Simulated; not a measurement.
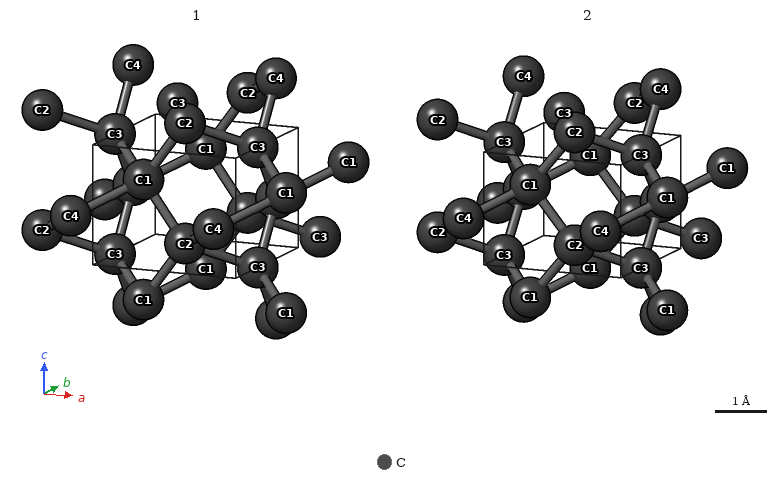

Two geometries of a crystal of C (a generated structure, set up in P4_122) (coarse preliminary run), drawn at one scale. One is the start of a relaxation, the other its converged end. Style: ball-and-stick. Shown: the cell of the calculation, slightly off an axis.

These are results of DFT PBE, scalar-relativistic, plane waves, PAW, not measurements. Settings: plane-wave cutoff 420 eV; k-point mesh 6 × 6 × 8; occupations gaussian; smearing width 0.1 eV; no spin polarisation; cell and atoms relaxed; force threshold 0.04 eV/Å; at most 70 steps.

Which of the two is the end point?

Structure 1 is the relaxed one. The largest moves relative to the cell, 0.049 Å, are those of C1, C2, C3 and C4. C1 goes along +a. The volume changes by +15.5 %, with a = b 2.982 → 3.106 Å (+4.1 %), c 2.302 → 2.452 Å (+6.5 %). Some distances before and after: C1–C3 1.539 → 1.672 Å, C1–C2 1.501 → 1.524 Å. Bond angles that change, for instance: C2–C1–C2 100.2° → 107.1°, C2–C1–C4 97.7° → 95.5°. The space group stays P4_122 (No. 91). The energy falls by 0.931 eV per cell of the calculation in 6 accepted moves (8 points after the start). Largest force component: 2.7 eV/Å at the start, 0.0008 eV/Å at the end. Pressure: 74.41 GPa at the start and 0.13 GPa at the end. The SCF was repeated twice at an unchanged geometry on a basis and grid sized afresh for the cell, which shifted the energy by 33.7 meV per cell of the calculation at most. The run took 16 s on 1 thread of Arm Neoverse V1 (shared host), peak memory 0.28 GiB.
